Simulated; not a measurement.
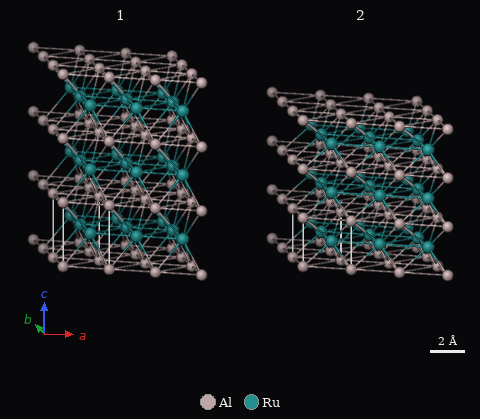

Two geometries of a crystal of AlRu (a generated structure, set up in P-6m2) (coarse preliminary run), drawn at one scale. One is the start of a relaxation, the other its converged end. The picture is a ball-and-stick view of the cell of the calculation, repeated 3 × 3 × 3 with one cell outlined, seen slightly off an axis.

All numbers below come from an electronic-structure code, DFT PBE, scalar-relativistic, plane waves, PAW. Settings: plane-wave cutoff 420 eV; k-point mesh 6 × 6 × 6; occupations gaussian; smearing width 0.1 eV; no spin polarisation; cell and atoms relaxed; force threshold 0.04 eV/Å; at most 70 steps.

Q: Which geometry has the lower energy?

A: Structure 1 is the relaxed one. After 13 accepted moves (16 points after the start) the energy has fallen by 738 meV per atom. All forces vanish by symmetry, so only the cell relaxes. Pressure: 68.23 GPa at the start and 0.00 GPa at the end. The line search rejected the trial step at point 8 of the run, counted from 0. At 2 points the geometry stayed and the basis and grid were re-selected for the new cell (energy shift of 42.3 meV per atom at most each time). No atom moves by more than 0.005 Å relative to the cell. The volume changes by +20.6 %, with a = b 3.028 → 2.899 Å (−4.3 %), c 2.955 → 3.888 Å (+31.5 %). Among the contacts that change: Al–Ru 2.289 → 2.565 Å, Ru–Ru 3.028 → 2.899 Å, Al–Al 3.028 → 2.899 Å. Bond angles that change, for instance: Ru–Al–Ru 80.4° → 98.5°, Ru–Al–Ru 82.8° → 68.8°, Ru–Al–Ru 135.1° → 141.9°. The space group stays P-6m2 (No. 187).

Timing: the PBE cell relaxation behind this (2 atoms in its input) took 23 s on one thread of Intel Xeon Platinum 8259CL (Skylake/Cascade Lake), with a peak memory of 0.33 GiB. Launch command: `dft run input.yaml --threads 1 --pin off --max-ram 2560MiB --backend cpu --events-out ev --progress --plain --runs-dir out`. The host was shared with other jobs. The program was a development build.
